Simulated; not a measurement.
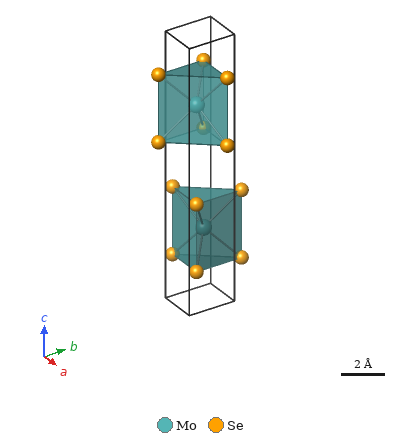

The structure as given in the input (polyhedral view of the cell of the calculation, seen slightly off an axis; polyhedra are completed across the faces of the cell). An atom can appear more than once, as a periodic image.

Run report: MoSe2, band-structure calculation (part 1 of 2)

System: MoSe2 (P6₃/mmc, 6 atoms in the cell).
Method: DFT, r2SCAN with spin-orbit coupling, plane waves, PAW.

The structure was built on a prototype by a generator. The geometry comes from this level: r2scan-rvv10 (a point of a series of strains).

The program's output
```
scf.n_extra_bands = 10 over 92 filled bands (N_el = 92.0): the run solves 102 bands
Engine: dft, x86_64-unknown-linux-gnu
Pseudopotentials: kind: paw_fr
Pseudopotential: Mo, paw_fr, valence charge 14, recommended cutoff 500 eV (meta_gga), Mo.paw#standard-fr
Pseudopotential: Se, paw_fr, valence charge 16, recommended cutoff 500 eV (meta_gga), Se.paw#standard-fr
Functional definition: r2SCAN
  parameter k0 = 0.174
  parameter k1 = 0.065
  parameter a1 = 4.9479
  exchange = r2scan_x(k0 = k0, k1 = k1, a1 = a1)
  correlation = r2scan_c
non-collinear run that drives no moment, with spin-orbit: no starting moment large enough to seed its density (crystal.atoms[].spin), no starting occupations that ask for one, no magnetisation constraint and no magnetic field, so the semilocal B_xc is pinned to zero
Crystal: 6 atoms, lattice volume = 123.836 Å³
Basis set: ecut = 500 eV, 3119 PW (Γ), exchange–correlation on 100×100×384 points (64 copies of the dense FFT grid, shifted against one another)
Bands: 102, of which v1, the nominal top of the filled ones, is band 92 counted from 1 (91 counted from 0)
Symmetry: 24 space group operations + 24 with time reversal
Magnetic group: BNS 194.264 (UNI 1494), of the structure as read, at distance tolerance 5.0e-5 Å
k-points: 38 of 288
Projection manifold: j_resolved (fully-relativistic pseudo-atomic orbitals)
Non-local potential: Mo, projectors of the file, l = 0: 3, l = 1: 4, l = 2: 4, l = 3: 2
Non-local potential: Se, projectors of the file, l = 0: 2, l = 1: 4, l = 2: 6, l = 3: 2
PAW form: soft (Blöchl's): semilocal exchange-correlation on the pseudo side does not see the compensation charge
PAW frozen core: Mo, regenerated for the run's functional (the file was generated under x = pbe(κ = 0.804, μ = 0.2195149727645171), c = pbe(β = 0.06672455060314922))
PAW frozen core: Se, regenerated for the run's functional (the file was generated under x = pbe(κ = 0.804, μ = 0.2195149727645171), c = pbe(β = 0.06672455060314922))
PAW one-centre angular grid: Mo, 590 points (default); XC on 224 Gauss nodes
PAW one-centre angular grid: Se, 590 points (default); XC on 265 of its mesh's 2701 points in the sphere
Initial density: superposition of atomic densities (chi_scale 0.1, normalization cell, long waves kept (reshape's long-wave potential 0.09 eV rms))
Initial wavefunctions: pseudopotential atomic-orbital guess
Functional: x = r2scan, c = r2scan; τ floored in thin density (d = 2e-4 eV/Å³)
SCF iter   1: F=—  HF=-31828.322971 eV  |F-HF|=—  |Δ(HF+E_count)|=         —  Δρ=4.16e-2  dr2=3.92e0  dr2_τ=1.70e-2  dr2_m=0.00e0 (ungated)  ethr=3.10e-3  |M|=0.00e0 ∫|m|=0.00e0 μB  |m|>n=0.0e0 m-floor=0.0e0 τ_xc=0.0e0  β_m=0.30  ⟨swp⟩=5.8  Hψ=8424  notcnv=0
preconditioner: auto → Resta (q_TF=auto, 2.596 Å⁻¹)  ε∞=7.7  [insulator: Δε(μ)=0.776 eV  Ē_g=7.736 eV  σ=0.020 eV  W_gap=1.00  n_scr=40 (ndim 8)  ℏωp=20.0 eV  f_vac=0.029  D(μ)=0.00/eV (n_scr^D=0)  ε∞_Penn≈7.7]
spin=Noncollinear: Resta preconditioning applied to the charge; magnetization (m_x, m_y, m_z) channels mix plain (no charge-response kernel on spin).
SCF iter   2: F=—  HF=-31827.982581 eV  |F-HF|=—  |Δ(HF+E_count)|=   3.40e-1  Δρ=3.13e-2  dr2=2.31e0  dr2_τ=6.66e-3  dr2_m=0.00e0 (ungated)  ethr=3.10e-3  |M|=0.00e0 ∫|m|=0.00e0 μB  |m|>n=0.0e0 m-floor=0.0e0 τ_xc=0.0e0  β_m=0.65  ⟨swp⟩=2.0  Hψ=2486  notcnv=0  defer=120
SCF iter   3: F=—  HF=-31827.568197 eV  |F-HF|=—  |Δ(HF+E_count)|=   4.14e-1  Δρ=6.58e-3  dr2=7.32e-2  dr2_τ=3.10e-3  dr2_m=0.00e0 (ungated)  ethr=2.52e-3  |M|=0.00e0 ∫|m|=0.00e0 μB  |m|>n=0.0e0 m-floor=0.0e0 τ_xc=0.0e0  β_m=0.63  ⟨swp⟩=2.0  Hψ=2692  notcnv=0  defer=120
SCF iter   4: F=—  HF=-31827.565945 eV  |F-HF|=—  |Δ(HF+E_count)|=   2.25e-3  Δρ=3.37e-3  dr2=2.82e-2  dr2_τ=2.01e-4  dr2_m=0.00e0 (ungated)  ethr=7.96e-5  |M|=0.00e0 ∫|m|=0.00e0 μB  |m|>n=0.0e0 m-floor=0.0e0 τ_xc=0.0e0  β_m=0.82  ⟨swp⟩=3.0  Hψ=4117  notcnv=0  defer=132
SCF iter   5: F=—  HF=-31827.567597 eV  |F-HF|=—  |Δ(HF+E_count)|=   1.65e-3  Δρ=1.53e-3  dr2=5.87e-3  dr2_τ=9.75e-5  dr2_m=0.00e0 (ungated)  ethr=3.06e-5  |M|=0.00e0 ∫|m|=0.00e0 μB  |m|>n=0.0e0 m-floor=0.0e0 τ_xc=0.0e0  β_m=0.83  ⟨swp⟩=2.1  Hψ=2532  notcnv=0  defer=132
SCF iter   6: F=—  HF=-31827.567592 eV  |F-HF|=—  |Δ(HF+E_count)|=   4.35e-6  Δρ=4.48e-4  dr2=3.35e-4  dr2_τ=2.22e-6  dr2_m=0.00e0 (ungated)  ethr=6.38e-6  |M|=0.00e0 ∫|m|=0.00e0 μB  |m|>n=0.0e0 m-floor=0.0e0 τ_xc=0.0e0  β_m=0.86  ⟨swp⟩=2.0  Hψ=2464  notcnv=0  defer=132
SCF iter   7: F=—  HF=-31827.567581 eV  |F-HF|=—  |Δ(HF+E_count)|=   1.16e-5  Δρ=1.68e-4  dr2=4.08e-5  dr2_τ=7.03e-7  dr2_m=0.00e0 (ungated)  ethr=3.64e-7  |M|=0.00e0 ∫|m|=0.00e0 μB  |m|>n=0.0e0 m-floor=0.0e0 τ_xc=0.0e0  β_m=0.85  ⟨swp⟩=2.0  Hψ=3544  notcnv=0  defer=132
SCF iter   8: F=—  HF=-31827.567432 eV  |F-HF|=—  |Δ(HF+E_count)|=   1.49e-4  Δρ=4.59e-5  dr2=2.30e-6  dr2_τ=2.35e-8  dr2_m=0.00e0 (ungated)  ethr=4.44e-8  |M|=0.00e0 ∫|m|=0.00e0 μB  |m|>n=0.0e0 m-floor=0.0e0 τ_xc=0.0e0  β_m=0.92  ⟨swp⟩=2.0  Hψ=3550  notcnv=0  defer=132
SCF iter   9: F=—  HF=-31827.567435 eV  |F-HF|=—  |Δ(HF+E_count)|=   3.08e-6  Δρ=1.20e-5  dr2=2.26e-7  dr2_τ=2.73e-9  dr2_m=0.00e0 (ungated)  ethr=2.50e-9  |M|=0.00e0 ∫|m|=0.00e0 μB  |m|>n=0.0e0 m-floor=0.0e0 τ_xc=0.0e0  β_m=0.96  ⟨swp⟩=2.0  Hψ=2556  notcnv=0  defer=132
SCF iter  10: F=-31827.567436 eV  HF=-31827.567436 eV  |F-HF|=1.24e-9  |Δ(HF+E_count)|=   2.03e-7  Δρ=2.08e-6  dr2=4.34e-9  dr2_τ=6.47e-11  dr2_m=0.00e0 (ungated)  ethr=1.09e-10  |M|=0.00e0 ∫|m|=0.00e0 μB  |m|>n=0.0e0 m-floor=0.0e0 τ_xc=0.0e0  ⟨swp⟩=17.2  Hψ=19665  notcnv=0
SCF 1 converged in 10 iterations: F = -31827.567436 eV  dr2 = 4.34e-9
  greatest PAW one-centre occupation: 0.999 electrons in one spin orbital (limit 2), on the Se atom at site 4 (counted from 0), in its partial waves of l = 2
```

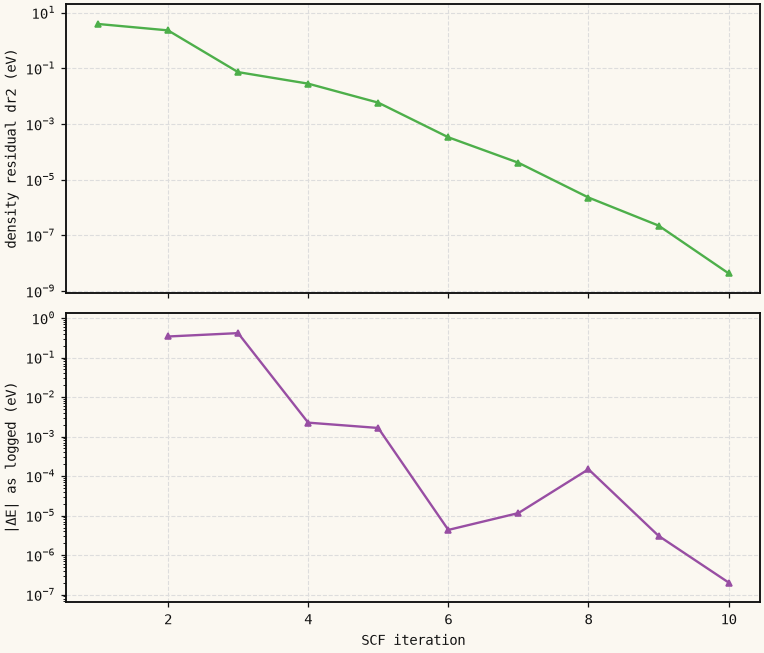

Convergence of the self-consistent field: density residual dr2 and size of the energy change against the SCF iteration. The residual falls at every step.

```
NSCF: frozen V_eff on 7 k-points
SCF converged after 10 iterations
Magnetization: |M| = 0.0000 μB,  M = (+0.0000, +0.0000, +0.0000) μB
Absolute magnetization: 0.0000 μB (∫|m|)
  site 0: m = (+0.0000, +0.0000, +0.0000) μB, |m| = 0.0000 μB  (R = 1.04 Å)
  site 1: m = (+0.0000, +0.0000, +0.0000) μB, |m| = 0.0000 μB  (R = 1.04 Å)
  site 2: m = (+0.0000, +0.0000, +0.0000) μB, |m| = 0.0000 μB  (R = 1.04 Å)
  site 3: m = (+0.0000, +0.0000, +0.0000) μB, |m| = 0.0000 μB  (R = 1.04 Å)
  site 4: m = (+0.0000, +0.0000, +0.0000) μB, |m| = 0.0000 μB  (R = 1.04 Å)
  site 5: m = (+0.0000, +0.0000, +0.0000) μB, |m| = 0.0000 μB  (R = 1.04 Å)
Free energy (F): -31827.567436 eV
Harris-Foulkes:  -31827.567436 eV  (|F-HF|=1.24e-9)
Internal energy: -31827.567436 eV  (E = F + TS)
E sigma→0 (E₀):  -31827.567436 eV
Fermi energy:    12.381312 eV
--- Per-component energies (eV) ---
  E_band       = -1743.960081
  E_kinetic    = 1358.241577
  E_local      = -12134.085028  (includes V_loc(G=0)·N_el)
  E_nonlocal   = -2094.870386
  E_hartree    = 5736.361926
  E_xc         = -752.042896
  E_vxc        = -937.651729  (∫ρ·V_xc dr)
  E_paw        = -14110.931857  (= ΣΔE_a)
  E_vpaw       = 537.194214  (= ΣTr[D̂ρ^β])
  E_aug_tail   = -0.000821  (compensation charges beyond the density's cutoff)
  E_vtau       = 54.486283  (kinetic-family band-sum trace: ∫τ·v_τ [+ j·A + Jᵃ·Aᵃ] dr)
  E_ewald      = -9822.806336
  E_core_change = -7.433615  (= ΣΔE_core)
  E_smearing   = -0.000000  (= −TS)
  E_closure    = 0.000000  (closes the sum)
  Σ components = -31827.567436   (vs F -31827.567436, Δ=0.00e0)
--- Forces (eV/Å), atoms counted from 1 ---
  atom   1  Mo     0.00000000     0.00000000     0.00000000
  atom   2  Mo     0.00000000    -0.00000000     0.00000000
  atom   3  Se    -0.00000000     0.00000000    -0.03809577
  atom   4  Se    -0.00000000     0.00000000     0.03809577
  atom   5  Se     0.00000000    -0.00000000    -0.03809577
  atom   6  Se    -0.00000000    -0.00000000     0.03809577
  max |Σ_I F_I| component: 5.78e-19 eV/Å
--- Stress (GPa, compression-positive) ---
        1.282931       0.000000       0.000000
       -0.000000       1.282931       0.000000
        0.000000       0.000000       1.177609
  P = ⅓ Tr σ = 1.2478 GPa (12.478 kbar)
--- Band table (eV; the first three rows and the last of 38) ---
  k-point 0: bands = ["-51.2893", "-51.2893", "-51.2893", "-51.2893", "-37.2666", "-37.2666", "-37.2666", "-37.2666", "-37.2663", "-37.2663", "-37.2663", "-37.2663", "-37.2302", "-37.2302", "-37.2300", "-37.2300", "-37.2300", "-37.2300", "-37.2298", "-37.2298", "-36.3784", "-36.3784", "-36.3784", "-36.3784", "-36.3780", "-36.3780", "-36.3780", "-36.3780", "-36.3487", "-36.3487", "-36.3485", "-36.3485", "-36.3476", "-36.3476", "-36.3474", "-36.3474", "-36.3312", "-36.3312", "-36.3309", "-36.3309", "-36.3301", "-36.3301", "-36.3298", "-36.3298", "-26.2901", "-26.2901", "-26.2900", "-26.2900", "-23.8808", "-23.8808", "-23.8807", "-23.8807", "-23.7574", "-23.7574", "-23.7573", "-23.7573", "-3.5065", "-3.5065", "-3.2611", "-3.2611", "-2.4745", "-2.4745", "-2.0995", "-2.0995", "5.2669", "5.2669", "6.3112", "6.3112", "8.4934", "8.4934", "9.1610", "9.1610", "9.1617", "9.1617", "9.1743", "9.1743", "9.1754", "9.1754", "10.0718", "10.0718", "10.1207", "10.1207", "10.2769", "10.2769", "10.3176", "10.3176", "10.8752", "10.8752", "10.8959", "10.8959", "11.8887", "11.8887", "14.3252", "14.3252", "14.3804", "14.3804", "14.5475", "14.5475", "14.5764", "14.5764", "14.6386", "14.6386"]
```

Run time: the run behind this (6 atoms in its input) took 25 s of wall time on one NVIDIA H100 GPU, with 2 threads of AMD EPYC 7R13 (Zen 3). The host was shared, and the program was a development build.
